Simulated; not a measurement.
YbO: single-point calculation (part 2 of 3)

YbO (slab, 8 atoms in the cell); DFT PBE, scalar-relativistic, plane waves, PAW, no spin polarisation; cutoff 420 eV, 2×2×1 k-mesh, Gaussian smearing of 0.1 eV. It belongs to a series of runs on one base structure; here: k mesh: [2, 2, 1].

Geometry of the input (Å; fractional positions):
```
3.4071  0.0000  0.0000
-1.7035  2.9506  0.0000
0.0000  0.0000  24.7365
Yb 0.3333  0.6667  0.3032
O  0.6667  0.3333  0.3594
Yb 0.0000  0.0000  0.4157
O  0.3333  0.6667  0.4719
Yb 0.6667  0.3333  0.5281
O  0.0000  0.0000  0.5843
Yb 0.3333  0.6667  0.6406
O  0.6667  0.3333  0.6968
```

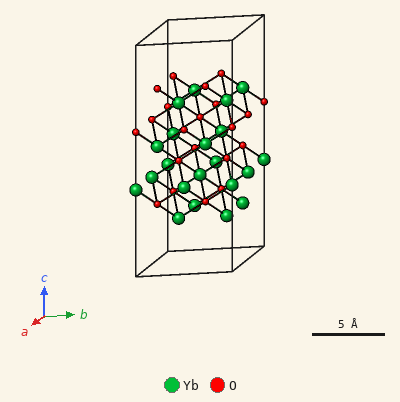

*The input geometry (ball-and-stick view of the 2 × 2 repeat of the cell, with the vacuum cut short, seen slightly off an axis).*

The program's output, continued:
```
SCF iter   1: F=—  HF=-57459.026788 eV  |F-HF|=—  |Δ(HF+E_count)|=         —  Δρ=2.59e-2  dr2=1.37e1  ethr=1.77e-3  p=-0.307 e·Å  D=-2.24e-1 V/Å  ΔV_dip=5.53 eV  dr2_dipole=5.32e0  V_vac-E_F(+/−)=8.79/3.26 eV  ⟨swp⟩=7.0  Hψ=591  notcnv=0  defer=2
efield: sawtooth ramp at fractional position 0.9800 (placed from the atoms, in the widest stretch of the axis that holds none; the zero of the levels goes with the place), width 0.0400; the density the first Hamiltonian is built on has a dipole p = -0.307 e·Å; the dipole correction subtracts the counter field D = -2.24e-1 V/Å, which shifts the + side's vacuum level by +5.53 eV against the − side's; the planar-averaged density in the ramp window peaks in size at 5.0e-5 e/Å³
preconditioner: auto → LDOS  [insulator: Δε(μ)=0.142 eV  Ē_g=11.016 eV  σ=0.100 eV  W_gap=0.58  n_scr=72 (ndim 8)  ℏωp=24.9 eV  f_vac=0.499  D(μ)=18.01/eV (n_scr^D=166)  ε∞_Penn≈6.1  β→1.0]
SCF iter   2: F=—  HF=-57465.775624 eV  |F-HF|=—  |Δ(HF+E_count)|=    6.75e0  Δρ=3.83e-1  dr2=5.80e2  ethr=1.77e-3  p=-0.364 e·Å  D=-2.65e-1 V/Å  ΔV_dip=6.55 eV  dr2_dipole=1.04e2  V_vac-E_F(+/−)=7.13/0.58 eV  ⟨swp⟩=5.5  Hψ=333  notcnv=0  defer=9  recentre
SCF iter   3: F=—  HF=-57458.964022 eV  |F-HF|=—  |Δ(HF+E_count)|=    6.81e0  Δρ=2.06e-2  dr2=4.86e0  ethr=1.77e-3  p=-0.303 e·Å  D=-2.21e-1 V/Å  ΔV_dip=5.46 eV  dr2_dipole=1.55e0  V_vac-E_F(+/−)=8.79/3.33 eV  ⟨swp⟩=4.0  Hψ=372  notcnv=0  defer=6
SCF iter   4: F=—  HF=-57458.957281 eV  |F-HF|=—  |Δ(HF+E_count)|=   6.74e-3  Δρ=2.07e-2  dr2=4.65e0  ethr=1.77e-3  p=-0.304 e·Å  D=-2.21e-1 V/Å  ΔV_dip=5.46 eV  dr2_dipole=1.46e0  V_vac-E_F(+/−)=8.78/3.32 eV  ⟨swp⟩=1.0  Hψ=166  notcnv=0  defer=6
SCF iter   5: F=—  HF=-57458.904398 eV  |F-HF|=—  |Δ(HF+E_count)|=   5.29e-2  Δρ=2.14e-2  dr2=2.31e0  ethr=1.77e-3  p=-0.305 e·Å  D=-2.22e-1 V/Å  ΔV_dip=5.49 eV  dr2_dipole=3.91e-1  V_vac-E_F(+/−)=8.76/3.28 eV  ⟨swp⟩=1.0  Hψ=134  notcnv=0  defer=6
SCF iter   6: F=—  HF=-57458.821762 eV  |F-HF|=—  |Δ(HF+E_count)|=   8.26e-2  Δρ=1.55e-2  dr2=2.29e0  ethr=1.77e-3  p=-0.315 e·Å  D=-2.29e-1 V/Å  ΔV_dip=5.67 eV  dr2_dipole=7.59e-1  V_vac-E_F(+/−)=8.74/3.06 eV  ⟨swp⟩=2.0  Hψ=140  notcnv=0  defer=6
SCF iter   7: F=—  HF=-57458.817782 eV  |F-HF|=—  |Δ(HF+E_count)|=   3.98e-3  Δρ=1.56e-2  dr2=1.07e0  ethr=1.77e-3  p=-0.322 e·Å  D=-2.34e-1 V/Å  ΔV_dip=5.79 eV  dr2_dipole=1.76e-1  V_vac-E_F(+/−)=8.69/2.90 eV  ⟨swp⟩=2.0  Hψ=178  notcnv=0  defer=9
SCF iter   8: F=—  HF=-57458.801693 eV  |F-HF|=—  |Δ(HF+E_count)|=   1.61e-2  Δρ=1.50e-2  dr2=1.41e0  ethr=8.90e-4  p=-0.323 e·Å  D=-2.35e-1 V/Å  ΔV_dip=5.81 eV  dr2_dipole=3.80e-1  V_vac-E_F(+/−)=8.68/2.87 eV  ⟨swp⟩=1.0  Hψ=135  notcnv=0  defer=9
SCF iter   9: F=—  HF=-57458.877086 eV  |F-HF|=—  |Δ(HF+E_count)|=   7.54e-2  Δρ=2.02e-2  dr2=2.91e0  ethr=8.90e-4  p=-0.320 e·Å  D=-2.33e-1 V/Å  ΔV_dip=5.76 eV  dr2_dipole=1.02e0  V_vac-E_F(+/−)=8.65/2.90 eV  ⟨swp⟩=2.0  Hψ=206  notcnv=0  defer=9
SCF iter  10: F=—  HF=-57458.787901 eV  |F-HF|=—  |Δ(HF+E_count)|=   8.92e-2  Δρ=1.60e-2  dr2=1.32e0  ethr=8.90e-4  p=-0.322 e·Å  D=-2.34e-1 V/Å  ΔV_dip=5.80 eV  dr2_dipole=1.81e-1  V_vac-E_F(+/−)=8.65/2.85 eV  ⟨swp⟩=2.0  Hψ=227  notcnv=0  defer=9
SCF iter  11: F=—  HF=-57458.799728 eV  |F-HF|=—  |Δ(HF+E_count)|=   1.18e-2  Δρ=2.77e-2  dr2=4.56e0  ethr=8.90e-4  p=-0.321 e·Å  D=-2.33e-1 V/Å  ΔV_dip=5.77 eV  dr2_dipole=4.81e-1  V_vac-E_F(+/−)=8.57/2.80 eV  ⟨swp⟩=2.0  Hψ=142  notcnv=0  defer=9  recentre
SCF iter  12: F=—  HF=-57458.787353 eV  |F-HF|=—  |Δ(HF+E_count)|=   1.24e-2  Δρ=1.50e-2  dr2=1.40e0  ethr=8.90e-4  p=-0.320 e·Å  D=-2.33e-1 V/Å  ΔV_dip=5.76 eV  dr2_dipole=2.87e-1  V_vac-E_F(+/−)=8.58/2.82 eV  ⟨swp⟩=2.0  Hψ=140  notcnv=0  defer=9
SCF iter  13: F=—  HF=-57458.770959 eV  |F-HF|=—  |Δ(HF+E_count)|=   1.64e-2  Δρ=6.51e-3  dr2=3.21e-1  ethr=8.90e-4  p=-0.314 e·Å  D=-2.29e-1 V/Å  ΔV_dip=5.66 eV  dr2_dipole=9.61e-2  V_vac-E_F(+/−)=8.55/2.90 eV  ⟨swp⟩=2.0  Hψ=174  notcnv=0  defer=9
SCF iter  14: F=—  HF=-57458.788318 eV  |F-HF|=—  |Δ(HF+E_count)|=   1.74e-2  Δρ=1.22e-2  dr2=1.21e0  ethr=2.68e-4  p=-0.306 e·Å  D=-2.23e-1 V/Å  ΔV_dip=5.51 eV  dr2_dipole=4.64e-1  V_vac-E_F(+/−)=8.59/3.07 eV  ⟨swp⟩=2.0  Hψ=204  notcnv=0  defer=9  recentre
SCF iter  15: F=—  HF=-57458.765868 eV  |F-HF|=—  |Δ(HF+E_count)|=   2.25e-2  Δρ=6.40e-3  dr2=1.37e-1  ethr=2.68e-4  p=-0.301 e·Å  D=-2.19e-1 V/Å  ΔV_dip=5.43 eV  dr2_dipole=5.58e-4  V_vac-E_F(+/−)=8.56/3.13 eV  ⟨swp⟩=2.0  Hψ=248  notcnv=0  defer=9
SCF iter  16: F=—  HF=-57458.792192 eV  |F-HF|=—  |Δ(HF+E_count)|=   2.63e-2  Δρ=1.25e-2  dr2=1.23e0  ethr=1.14e-4  p=-0.306 e·Å  D=-2.23e-1 V/Å  ΔV_dip=5.51 eV  dr2_dipole=4.77e-1  V_vac-E_F(+/−)=8.56/3.05 eV  ⟨swp⟩=2.0  Hψ=250  notcnv=0  defer=9  recentre
SCF iter  17: F=—  HF=-57458.786545 eV  |F-HF|=—  |Δ(HF+E_count)|=   5.65e-3  Δρ=1.22e-2  dr2=1.01e0  ethr=1.14e-4  p=-0.309 e·Å  D=-2.25e-1 V/Å  ΔV_dip=5.57 eV  dr2_dipole=3.68e-1  V_vac-E_F(+/−)=8.57/3.00 eV  ⟨swp⟩=1.0  Hψ=152  notcnv=0  defer=9
SCF iter  18: F=—  HF=-57458.761180 eV  |F-HF|=—  |Δ(HF+E_count)|=   2.54e-2  Δρ=2.96e-3  dr2=5.52e-2  ethr=1.14e-4  p=-0.307 e·Å  D=-2.24e-1 V/Å  ΔV_dip=5.53 eV  dr2_dipole=1.92e-2  V_vac-E_F(+/−)=8.53/3.00 eV  ⟨swp⟩=2.0  Hψ=183  notcnv=0  defer=9
SCF iter  19: F=—  HF=-57458.761235 eV  |F-HF|=—  |Δ(HF+E_count)|=   5.51e-5  Δρ=4.34e-3  dr2=8.63e-2  ethr=4.60e-5  p=-0.305 e·Å  D=-2.22e-1 V/Å  ΔV_dip=5.50 eV  dr2_dipole=2.52e-2  V_vac-E_F(+/−)=8.52/3.03 eV  ⟨swp⟩=1.0  Hψ=135  notcnv=0  defer=9
SCF iter  20: F=—  HF=-57458.760668 eV  |F-HF|=—  |Δ(HF+E_count)|=   5.67e-4  Δρ=2.96e-3  dr2=4.10e-2  ethr=4.60e-5  p=-0.306 e·Å  D=-2.22e-1 V/Å  ΔV_dip=5.50 eV  dr2_dipole=1.22e-2  V_vac-E_F(+/−)=8.52/3.02 eV  ⟨swp⟩=1.0  Hψ=149  notcnv=0  defer=9
SCF iter  21: F=—  HF=-57458.760154 eV  |F-HF|=—  |Δ(HF+E_count)|=   5.14e-4  Δρ=1.42e-3  dr2=7.08e-3  ethr=3.41e-5  p=-0.306 e·Å  D=-2.23e-1 V/Å  ΔV_dip=5.51 eV  dr2_dipole=1.34e-5  V_vac-E_F(+/−)=8.52/3.01 eV  ⟨swp⟩=1.0  Hψ=135  notcnv=0  defer=9
SCF iter  22: F=—  HF=-57458.760155 eV  |F-HF|=—  |Δ(HF+E_count)|=   1.13e-6  Δρ=1.64e-3  dr2=8.97e-3  ethr=5.90e-6  p=-0.306 e·Å  D=-2.22e-1 V/Å  ΔV_dip=5.50 eV  dr2_dipole=1.49e-5  V_vac-E_F(+/−)=8.51/3.01 eV  ⟨swp⟩=1.0  Hψ=135  notcnv=0  defer=9
SCF iter  23: F=—  HF=-57458.760048 eV  |F-HF|=—  |Δ(HF+E_count)|=   1.07e-4  Δρ=9.29e-4  dr2=3.77e-3  ethr=5.90e-6  p=-0.306 e·Å  D=-2.23e-1 V/Å  ΔV_dip=5.51 eV  dr2_dipole=8.83e-4  V_vac-E_F(+/−)=8.51/3.00 eV  ⟨swp⟩=1.0  Hψ=135  notcnv=0  defer=9
SCF iter  24: F=—  HF=-57458.760295 eV  |F-HF|=—  |Δ(HF+E_count)|=   2.47e-4  Δρ=2.10e-3  dr2=1.41e-2  ethr=3.14e-6  p=-0.306 e·Å  D=-2.23e-1 V/Å  ΔV_dip=5.51 eV  dr2_dipole=4.47e-8  V_vac-E_F(+/−)=8.51/3.00 eV  ⟨swp⟩=1.0  Hψ=135  notcnv=0  defer=9  recentre
SCF iter  25: F=—  HF=-57458.760020 eV  |F-HF|=—  |Δ(HF+E_count)|=   2.75e-4  Δρ=7.44e-4  dr2=2.24e-3  ethr=3.14e-6  p=-0.307 e·Å  D=-2.23e-1 V/Å  ΔV_dip=5.52 eV  dr2_dipole=1.24e-4  V_vac-E_F(+/−)=8.51/3.00 eV  ⟨swp⟩=1.0  Hψ=152  notcnv=0  defer=9
SCF iter  26: F=—  HF=-57458.759969 eV  |F-HF|=—  |Δ(HF+E_count)|=   5.06e-5  Δρ=5.20e-4  dr2=1.40e-3  ethr=1.87e-6  p=-0.307 e·Å  D=-2.23e-1 V/Å  ΔV_dip=5.52 eV  dr2_dipole=2.46e-4  V_vac-E_F(+/−)=8.51/2.99 eV  ⟨swp⟩=1.5  Hψ=136  notcnv=0  defer=9
SCF iter  27: F=—  HF=-57458.759960 eV  |F-HF|=—  |Δ(HF+E_count)|=   9.28e-6  Δρ=1.80e-4  dr2=1.72e-4  ethr=1.17e-6  p=-0.307 e·Å  D=-2.23e-1 V/Å  ΔV_dip=5.52 eV  dr2_dipole=7.51e-5  V_vac-E_F(+/−)=8.51/2.99 eV  ⟨swp⟩=1.5  Hψ=149  notcnv=0  defer=9
SCF iter  28: F=—  HF=-57458.759960 eV  |F-HF|=—  |Δ(HF+E_count)|=   5.65e-7  Δρ=1.84e-4  dr2=1.18e-4  ethr=1.43e-7  p=-0.307 e·Å  D=-2.23e-1 V/Å  ΔV_dip=5.52 eV  dr2_dipole=8.38e-6  V_vac-E_F(+/−)=8.51/2.99 eV  ⟨swp⟩=1.5  Hψ=167  notcnv=0  defer=9
SCF iter  29: F=—  HF=-57458.759969 eV  |F-HF|=—  |Δ(HF+E_count)|=   8.92e-6  Δρ=1.35e-4  dr2=1.10e-4  ethr=9.79e-8  p=-0.307 e·Å  D=-2.23e-1 V/Å  ΔV_dip=5.52 eV  dr2_dipole=1.04e-5  V_vac-E_F(+/−)=8.51/2.99 eV  ⟨swp⟩=1.0  Hψ=135  notcnv=0  defer=9
SCF iter  30: F=—  HF=-57458.759967 eV  |F-HF|=—  |Δ(HF+E_count)|=   1.92e-6  Δρ=1.02e-4  dr2=6.76e-5  ethr=9.14e-8  p=-0.307 e·Å  D=-2.23e-1 V/Å  ΔV_dip=5.52 eV  dr2_dipole=5.97e-6  V_vac-E_F(+/−)=8.51/2.99 eV  ⟨swp⟩=1.0  Hψ=135  notcnv=0  defer=9
SCF iter  31: F=—  HF=-57458.759821 eV  |F-HF|=—  |Δ(HF+E_count)|=   1.46e-4  Δρ=5.46e-5  dr2=2.18e-5  ethr=5.63e-8  p=-0.307 e·Å  D=-2.23e-1 V/Å  ΔV_dip=5.52 eV  dr2_dipole=1.03e-5  V_vac-E_F(+/−)=8.51/2.99 eV  ⟨swp⟩=1.0  Hψ=138  notcnv=0  defer=9
SCF iter  32: F=—  HF=-57458.759822 eV  |F-HF|=—  |Δ(HF+E_count)|=   6.60e-7  Δρ=6.30e-5  dr2=1.77e-5  ethr=1.82e-8  p=-0.307 e·Å  D=-2.23e-1 V/Å  ΔV_dip=5.52 eV  dr2_dipole=3.95e-6  V_vac-E_F(+/−)=8.51/2.99 eV  ⟨swp⟩=1.5  Hψ=167  notcnv=0  defer=9
SCF iter  33: F=—  HF=-57458.759822 eV  |F-HF|=—  |Δ(HF+E_count)|=   1.03e-7  Δρ=2.88e-5  dr2=2.86e-6  ethr=1.47e-8  p=-0.307 e·Å  D=-2.23e-1 V/Å  ΔV_dip=5.52 eV  dr2_dipole=2.85e-8  V_vac-E_F(+/−)=8.51/2.99 eV  ⟨swp⟩=1.0  Hψ=135  notcnv=0  defer=9
SCF iter  34: F=—  HF=-57458.759822 eV  |F-HF|=—  |Δ(HF+E_count)|=   2.55e-7  Δρ=1.34e-5  dr2=7.52e-7  ethr=2.39e-9  p=-0.307 e·Å  D=-2.23e-1 V/Å  ΔV_dip=5.52 eV  dr2_dipole=1.91e-8  V_vac-E_F(+/−)=8.51/2.99 eV  ⟨swp⟩=1.5  Hψ=198  notcnv=0  defer=9
SCF iter  35: F=—  HF=-57458.759823 eV  |F-HF|=—  |Δ(HF+E_count)|=   2.73e-7  Δρ=1.76e-5  dr2=1.70e-6  ethr=6.27e-10  p=-0.307 e·Å  D=-2.23e-1 V/Å  ΔV_dip=5.52 eV  dr2_dipole=3.14e-7  V_vac-E_F(+/−)=8.51/2.99 eV  ⟨swp⟩=1.0  Hψ=138  notcnv=0  defer=9  recentre
SCF iter  36: F=—  HF=-57458.759823 eV  |F-HF|=—  |Δ(HF+E_count)|=   4.92e-8  Δρ=1.52e-5  dr2=1.73e-6  ethr=6.27e-10  p=-0.307 e·Å  D=-2.23e-1 V/Å  ΔV_dip=5.52 eV  dr2_dipole=3.97e-7  V_vac-E_F(+/−)=8.51/2.99 eV  ⟨swp⟩=1.0  Hψ=135  notcnv=0  defer=9
SCF iter  37: F=—  HF=-57458.759823 eV  |F-HF|=—  |Δ(HF+E_count)|=   1.88e-8  Δρ=1.25e-5  dr2=1.27e-6  ethr=6.27e-10  p=-0.307 e·Å  D=-2.23e-1 V/Å  ΔV_dip=5.52 eV  dr2_dipole=2.72e-7  V_vac-E_F(+/−)=8.51/2.99 eV  ⟨swp⟩=1.0  Hψ=135  notcnv=0  defer=9
SCF iter  38: F=—  HF=-57458.759823 eV  |F-HF|=—  |Δ(HF+E_count)|=   6.93e-8  Δρ=1.16e-5  dr2=1.11e-6  ethr=6.27e-10  p=-0.307 e·Å  D=-2.23e-1 V/Å  ΔV_dip=5.52 eV  dr2_dipole=3.18e-7  V_vac-E_F(+/−)=8.51/2.99 eV  ⟨swp⟩=1.0  Hψ=135  notcnv=0  defer=9
SCF iter  39: F=—  HF=-57458.759823 eV  |F-HF|=—  |Δ(HF+E_count)|=   6.54e-8  Δρ=9.12e-6  dr2=6.90e-7  ethr=6.27e-10  p=-0.307 e·Å  D=-2.23e-1 V/Å  ΔV_dip=5.52 eV  dr2_dipole=1.52e-7  V_vac-E_F(+/−)=8.51/2.99 eV  ⟨swp⟩=1.0  Hψ=135  notcnv=0  defer=9
SCF iter  40: F=—  HF=-57458.759823 eV  |F-HF|=—  |Δ(HF+E_count)|=   4.59e-8  Δρ=7.08e-6  dr2=3.32e-7  ethr=5.75e-10  p=-0.307 e·Å  D=-2.23e-1 V/Å  ΔV_dip=5.52 eV  dr2_dipole=1.96e-8  V_vac-E_F(+/−)=8.51/2.99 eV  ⟨swp⟩=1.0  Hψ=135  notcnv=0  defer=9
SCF iter  41: F=-57458.759823 eV  HF=-57458.759823 eV  |F-HF|=7.71e-10  |Δ(HF+E_count)|=   3.41e-8  Δρ=4.13e-6  dr2=4.94e-8  ethr=8.33e-11  p=-0.307 e·Å  D=-2.23e-1 V/Å  ΔV_dip=5.52 eV  dr2_dipole=8.50e-9  V_vac-E_F(+/−)=8.51/2.99 eV  ⟨swp⟩=15.0  Hψ=732  notcnv=0
WARN: efield: at this solve's end the planar-averaged density reaches 1.42e-5 e/Å³ inside the ramp window [0.9396, 0.0604] (bound 1e-5 e/Å³); the window's nearer edge stands 6.01 Å from this solve's nearest atom along the axis. Its work functions, free energy, forces, stress, dipole, levels and responses can be off, and this figure does not tell by how much. A short vacuum, a low `basis.ecutwfc` or `basis.ecutrho_ratio` and negative occupations (`scf.occupations.method`) can put density there. See the manual's quickstart, § The vacuum guard
SCF 1 converged in 41 iterations: F = -57458.759823 eV  dr2 = 4.94e-8
  greatest PAW one-centre occupation: 0.997 electrons in one spin orbital (limit 2), on the Yb atom at site 6 (counted from 0), in its partial waves of l = 0
```

The PBE single point behind this (8 atoms in its input) took 3.9 s of wall time on 2 threads of Intel Xeon Platinum 8488C (Sapphire Rapids), with a peak memory of 0.61 GiB. The command was `dft run input.yaml --threads 2 --pin off --max-ram 5632MiB --backend cpu --events-out ev --progress --plain --runs-dir out`. The host was shared with other jobs. The program was a development build.
